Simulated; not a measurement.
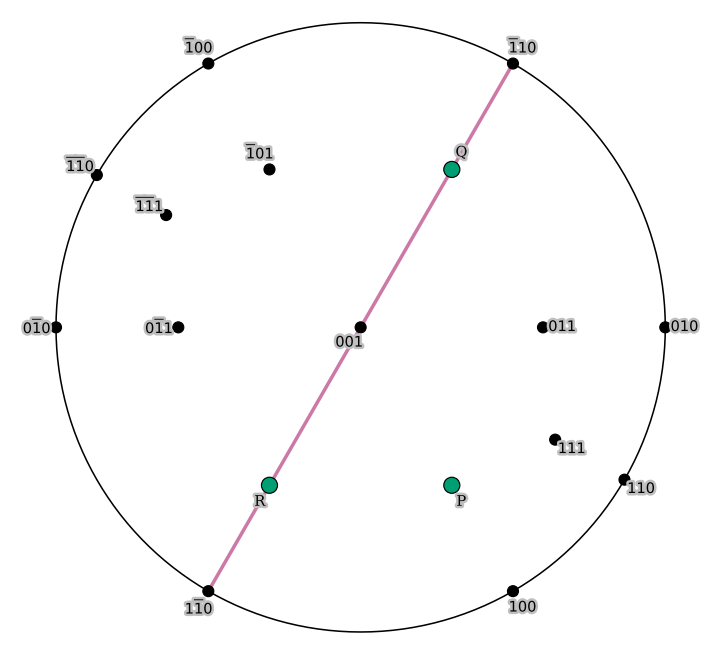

Stereographic projection of plane normals (upper hemisphere) centred on (0 0 1). Crystal: InN, the end point of a relaxation with DFT, PBEsol, plane waves, PAW; the starting structure was generated, so it need not be a known form of this composition. The drawing is computed from the coordinates (standard cell, symmetry found to 0.002 Å).

a = 3.537 Å, b = 3.537 Å, c = 5.714 Å, α = 90.00°, β = 90.00°, γ = 120.00°.

Question: Index the poles marked P, Q, R.

Answer: P is (1 0 1), in four indices (1 0 −1 1), 61.8° from the centre; Q is (−1 1 1), in four indices (−1 1 0 1), 61.8° from the centre; R is (1 −1 1), in four indices (1 −1 0 1), 61.8° from the centre.

Question: Which zone does the coloured great circle trace?

Answer: The zone [1 1 0]: its poles satisfy h + k = 0.

Question: What is the angle between the normals of (0 −1 1) and (0 −1 0), and what are their d_hkl = 1/|g|?

Answer: 28.2°; d = 2.700 Å and 3.063 Å.

Run time: the PBEsol relaxation behind this (4 atoms in its input) needed 12 s of wall time on 4 threads of Intel Xeon Platinum 8488C (Sapphire Rapids), with a peak memory of 0.52 GiB. The host was shared with other jobs. The program was a development build.
